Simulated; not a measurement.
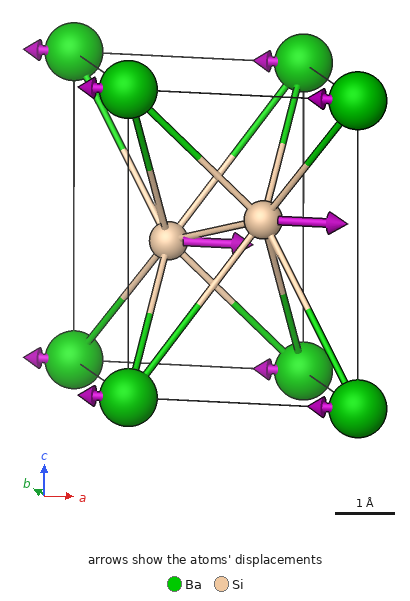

The lowest optical mode of crystalline BaSi$_{2}$ (a generated structure), space group P-3m1 (No. 164), at the zone centre. Displacements are drawn as purple arrows; their common scale and sign are arbitrary. Style: ball-and-stick. Shown: the cell of the calculation, slightly off an axis.

Method: DFT PBE, scalar-relativistic, plane waves, PAW. (plane-wave cutoff 420 eV; k-point mesh 12 × 12 × 10; occupations fermi dirac; smearing width 0.15 eV; no spin polarisation)

The frequencies depend somewhat on the k-mesh and the smearing.

Question: Is the structure stable against all modes at this point?

Answer: Yes: this softest mode has a real frequency, and so have all others here. That speaks for this wave vector alone: the rest of the zone isn't judged here. This is the E_u mode (doubly degenerate; one member of the set is drawn) at 135 cm⁻¹, the lowest optical level, infrared-active by symmetry. The Si sublattice moves against the Ba sublattice, along a; the kinetic energy is shared as Si 71 %, Ba 29 %. In this calculation the crystal has no gap, so free carriers would screen its infrared response.

Time and hardware: the PBE phonon run behind this took 4.6 min of wall time on one thread of Arm Neoverse V2, with a peak memory of 1.3 GiB. Launch command: `dft run input.yaml --threads 1 --pin off --max-ram 2048MiB --backend cpu --events-out ev --progress --plain --runs-dir out`. The host was shared with other jobs. The program was a development build.
